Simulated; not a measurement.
# VBiO: density-of-states calculation (part 2 of 2)

VBiO (P4/nmm, 6 atoms in the cell); DFT with PBE, PAW plane waves, spin–orbit coupling; cutoff 420 eV, 5×5×3 k-mesh, Gaussian smearing of 0.1352 eV. The structure is a generated one, with these elements put on the sites of a known structure type; it need not be a known phase. It belongs to a series of runs on one base structure; here: another self-consistent electronic state.

### Output, continued
```
  k-point 1: bands = ["-49.9880", "-49.9880", "-47.5610", "-47.5610", "-24.2127", "-24.2127", "-23.9785", "-23.9785", "-23.6012", "-23.6012", "-21.6901", "-21.6900", "-21.5523", "-21.5523", "-21.0608", "-21.0608", "-10.4703", "-10.4703", "-10.3364", "-10.3364", "-10.3330", "-10.3330", "-10.2816", "-10.2816", "-7.8677", "-7.8677", "-7.6615", "-7.6615", "-7.4706", "-7.4706", "-7.3802", "-7.3802", "-7.3539", "-7.3539", "-7.2924", "-7.2924", "-7.2741", "-7.2741", "-3.6110", "-3.6110", "1.8704", "1.8704", "5.0625", "5.0625", "6.6646", "6.6646", "7.1437", "7.1437", "9.7643", "9.7644", "10.1058", "10.1058", "10.3726", "10.3726", "10.5895", "10.5895", "12.6587", "12.6588", "13.4446", "13.4446", "13.4682", "13.4682", "13.9414", "13.9414", "14.1624", "14.1624", "14.4801", "14.4801", "15.2715", "15.2716", "15.3631", "15.3631", "15.7805", "15.7805", "16.0885", "16.0885", "16.7151", "16.7152", "16.8506", "16.8506", "17.2623", "17.2624"]
  k-point 2: bands = ["-49.9880", "-49.9880", "-47.5610", "-47.5610", "-24.2127", "-24.2127", "-23.9785", "-23.9785", "-23.6012", "-23.6012", "-21.6901", "-21.6900", "-21.5523", "-21.5523", "-21.0608", "-21.0608", "-10.4703", "-10.4703", "-10.3364", "-10.3364", "-10.3330", "-10.3330", "-10.2816", "-10.2816", "-7.8677", "-7.8677", "-7.6615", "-7.6615", "-7.4706", "-7.4706", "-7.3802", "-7.3802", "-7.3539", "-7.3539", "-7.2924", "-7.2924", "-7.2741", "-7.2741", "-3.6110", "-3.6110", "1.8704", "1.8704", "5.0625", "5.0625", "6.6646", "6.6646", "7.1437", "7.1437", "9.7643", "9.7644", "10.1058", "10.1058", "10.3726", "10.3726", "10.5895", "10.5895", "12.6587", "12.6588", "13.4446", "13.4446", "13.4682", "13.4682", "13.9414", "13.9414", "14.1624", "14.1624", "14.4801", "14.4801", "15.2715", "15.2716", "15.3631", "15.3631", "15.7805", "15.7805", "16.0885", "16.0885", "16.7151", "16.7152", "16.8506", "16.8506", "17.2623", "17.2624"]
  k-point 74: bands = ["-49.9874", "-49.9874", "-47.5603", "-47.5603", "-24.2152", "-24.2152", "-23.9845", "-23.9845", "-23.6030", "-23.6030", "-21.6950", "-21.6950", "-21.5594", "-21.5594", "-21.0607", "-21.0606", "-10.4768", "-10.4768", "-10.3452", "-10.3452", "-10.3212", "-10.3212", "-10.2985", "-10.2985", "-8.0114", "-8.0114", "-7.7021", "-7.7021", "-7.4290", "-7.4290", "-7.3726", "-7.3726", "-7.3406", "-7.3406", "-7.3030", "-7.3030", "-6.4431", "-6.4431", "-4.0160", "-4.0160", "2.1084", "2.1084", "4.5993", "4.5993", "6.1478", "6.1478", "8.0648", "8.0648", "8.6552", "8.6553", "8.9719", "8.9720", "10.2165", "10.2165", "10.8648", "10.8648", "12.9868", "12.9869", "13.4541", "13.4542", "13.5931", "13.5932", "13.9846", "13.9847", "14.1238", "14.1239", "14.7169", "14.7169", "14.9884", "14.9885", "15.1524", "15.1524", "16.0311", "16.0311", "16.2628", "16.2629", "16.4651", "16.4652", "16.9444", "16.9444", "17.1784", "17.1785"]
--- Löwdin populations: 6 sites ---
  site symbol       q [e]
     0     Bi     14.2675
     1     Bi     14.2674
     2      O      6.7876
     3      O      6.7876
     4      V     12.6786
     5      V     12.6786
  spilling = 0.007833 (of n_electrons = 68.000000)
--- Bader charges: 6 sites ---
  site symbol  charge [e]  shift [e]  m_x [muB]  m_y [muB]  m_z [muB]
     0     Bi      0.7917     0.0009    -0.1016    -0.1016     0.0000
     1     Bi      0.7917     0.0009     0.1016     0.1016     0.0000
     2      O     -1.1727     0.0004    -0.0008     0.0008     0.0000
     3      O     -1.1728     0.0004     0.0008    -0.0008     0.0000
     4      V      0.3811     0.0013     1.9641     1.9644     0.0001
     5      V      0.3811     0.0013    -1.9641    -1.9644    -0.0006
  estimated error of the sums over rays = 5.4e-4 e
```

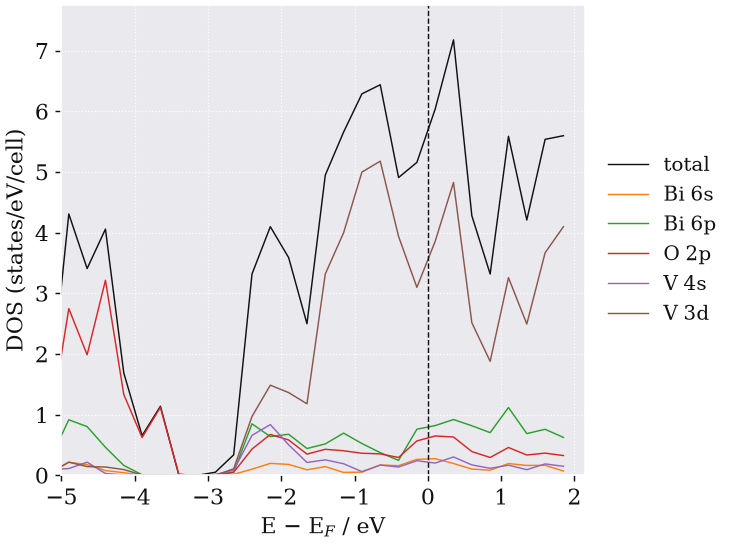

**Figure 1.** Density of states (projected on Löwdin-orthogonalised atomic shells), with energies from the Fermi level. There are states at the Fermi level: a metal at this level of theory. The curves stop near 1.8 eV above the Fermi level, where the computed bands end.

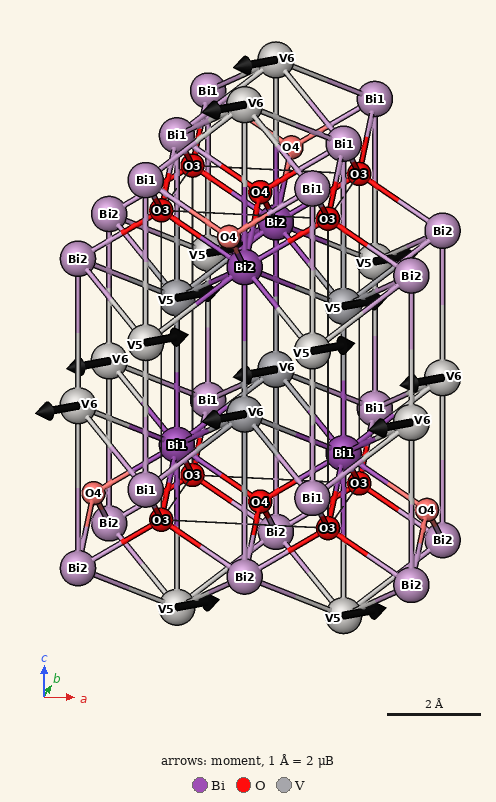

**Figure 2.** Magnetic moments of the sites as black arrows (ball-and-stick view of the cell of the calculation, seen slightly off an axis; neighbours outside the cell are drawn fainter; atoms are numbered from 1 in the order of the input); small moments hardly show. Site moments: V5, V6 (2.27 μB). They are counted near the atoms and needn't add up to the moment of the cell.

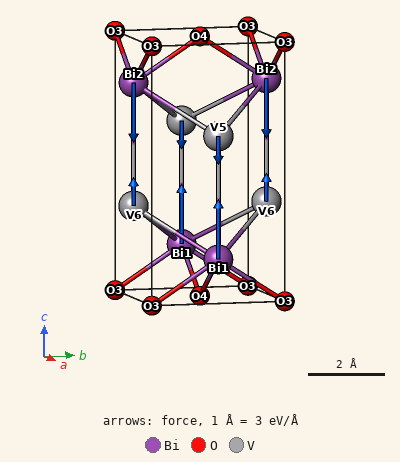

**Figure 3.** Forces on the atoms as blue arrows (ball-and-stick view of the cell of the calculation, seen slightly off an axis; atoms are numbered from 1 in the order of the input). The largest act on Bi1, Bi2 (4.87 eV/Å); V5, V6 (2.34 eV/Å). The geometry is not a stationary point of this energy.

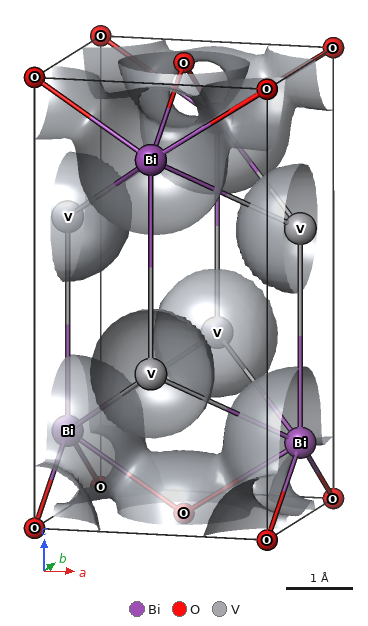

**Figure 4.** Isosurface of the valence charge density (pseudo) at 0.4 e/Å³ (grey), seen slightly off an axis. Sticks mark near contacts. The outline is the calculation cell. At this value the density is joined into sheets; it holds about 80 % of the electrons treated as valence (semicore included). It is pinched off along the V–Bi (2.90 Å) and V–Bi (3.31 Å) contacts. On the grid the lowest density along these lines, outside the cores, is 0.6 e/Å³ (Bi–O, 2.19 Å), 0.23 e/Å³ (V–Bi, 2.90 Å) and 0.13 e/Å³ (V–Bi, 3.31 Å). The plotted fields are those of the smooth pseudo-waves, so they aren't physical inside the PAW spheres.

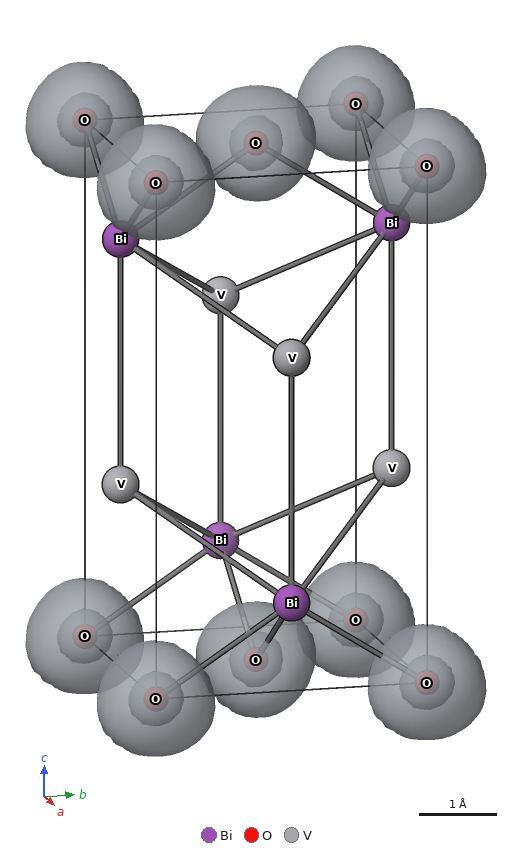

**Figure 5.** Isosurface of the electron localisation function at 0.7 (grey), seen slightly off an axis. Core shells and regions of very low density are left out. Sticks mark near contacts. The outline is the calculation cell. Along the contacts the grid gives the following. Bi–O (2.19 Å): the ELF peaks at about 0.80 in the valence shell of O, 0.6 Å from its nucleus, and drops to about 0.25 between the two atoms; a polar contact without a shared pair, in a metal. V–Bi (2.90 Å): the ELF is about 0.35 at the midpoint (no localised pair between them).

This output came from the following input.

### The input
```yaml
crystal:
  lattice:
    - [3.674576, 0.0, 0.0]
    - [0.0, 3.674576, 0.0]
    - [0.0, 0.0, 6.959125]
  atoms:
    - { symbol: Bi, position: [0.0, 0.5, 0.17] }
    - { symbol: Bi, position: [0.5, 0.0, 0.83] }
    - { symbol: O, position: [0.0, 0.0, 0.0] }
    - { symbol: O, position: [0.5, 0.5, 0.0] }
    - { symbol: V, position: [0.0, 0.5, 0.645], spin: 2, spin_axis: [0.0, 0.0, 1.0] }
    - { symbol: V, position: [0.5, 0.0, 0.355], spin: 2, spin_axis: [0.0, 0.0, 1.0] }
  symmetry: { detect: false }
kpoints:
  mp_grid: { grid: [5, 5, 3], shift: [0, 0, 0] }
magnetization:
  noncollinear: true
  spin_orbit: true
scf:
  occupations: { method: gaussian, width: 0.1352 }
  lower_state_search: "off"
  max_iter: 200
hamiltonian:
  pseudopotentials: { kind: paw_fr }
  xc: pbe
basis:
  ecutwfc: 420
  fft_grid_basis: typed
output:
  forces: true
  stress: true
  eigenvalues: true
  bader: true
  populations: true
  elf: true
  write_potential: true
  volumetric_format: npy
  dos:
    e_range: [-12, 8]
    de: 0.05
    projected: { site_lists: { Bi: [Bi], O: [O], V: [V] } }
    method: { smearing: { sigma: 0.1, scheme: gaussian } }
  write_density: true
checkpoint:
  read: saved_state
```

Command:
```bash
dft run input.yaml --threads 2 --pin off --max-ram 5120MiB --backend cpu --events-out ev --progress --plain --runs-dir out
```

### Summary

```tsv
quantity	value
outcome	converged
space group (tolerance 0.01 Å)	P4/nmm (129)
electrons treated	68
free energy	−31827.1434 eV
Fermi energy	14.912 eV
net moment of the cell	0.00 μB
integrated absolute moment	6.09 μB
pressure	27.72 GPa
electronic character	metal
largest force (length of the vector)	4.869 eV/Å
hardware	2 threads of Intel Xeon @ 2.90GHz (Ice Lake), 10 GiB of memory available, shared host
wall time	2.1 min (CPU time 4.7 min)
peak memory	1.4 GiB
```

### Remarks

Warnings of the run: the SCF threshold is looser than advised for the printed stress. This electronic state lies 4 meV per atom above the lowest one found. The cell is under a pressure of 28 GPa at this level, so it is not at its volume of zero pressure.
